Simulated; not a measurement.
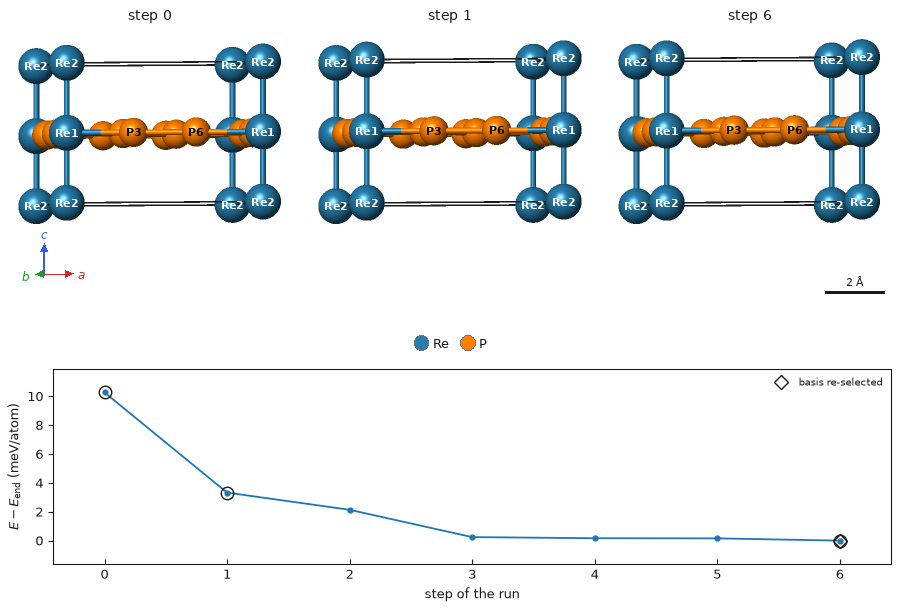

Frames of a relaxation of solid ReP3 (a generated structure, set up in P6/mmm), marked on the history of the run. Style: ball-and-stick. Shown: the cell of the calculation, from a free direction.

Computed with an electronic-structure code, DFT PBE, scalar-relativistic, plane waves, PAW. Settings: plane-wave cutoff 420 eV; k-point mesh 6 × 6 × 8; occupations gaussian; smearing width 0.1 eV; collinear spin; cell and atoms relaxed; force threshold 0.01 eV/Å; at most 80 steps.

**Describe the path.**

The energy falls by 10.3 meV per atom in 5 accepted moves (6 points after the start). The largest force component goes from 0.32 to 0.0002 eV/Å. The pressure goes from 1.66 to 0.00 GPa. At 1 point the geometry stayed and the basis and grid were re-selected for the new cell (energy shift of 0.2 meV per atom at most each time). The largest moves relative to the cell, 0.042 Å, are those of P atoms. Re stays in place. The drawn cell changes as follows: a = b 7.207 → 7.171 Å (−0.5 %), c 4.779 → 4.929 Å (+3.1 %); the volume changes by +2.1 %. Near-neighbour distances that change, for instance: P–P 2.308 → 2.214 Å, Re–Re 2.389 → 2.464 Å, P–Re 2.449 → 2.479 Å, P–P 2.449 → 2.479 Å. The space group stays P6/mmm (No. 191). The run took 6.6 min on 1 thread of Arm Neoverse V1, with other jobs on the host, peak memory 0.76 GiB. From step 0 to 1: volume +3.1 %, energy −6.9 meV per atom. From step 1 to 6: P atoms move most (0.03 Å), volume −0.9 %, energy −3.3 meV per atom.
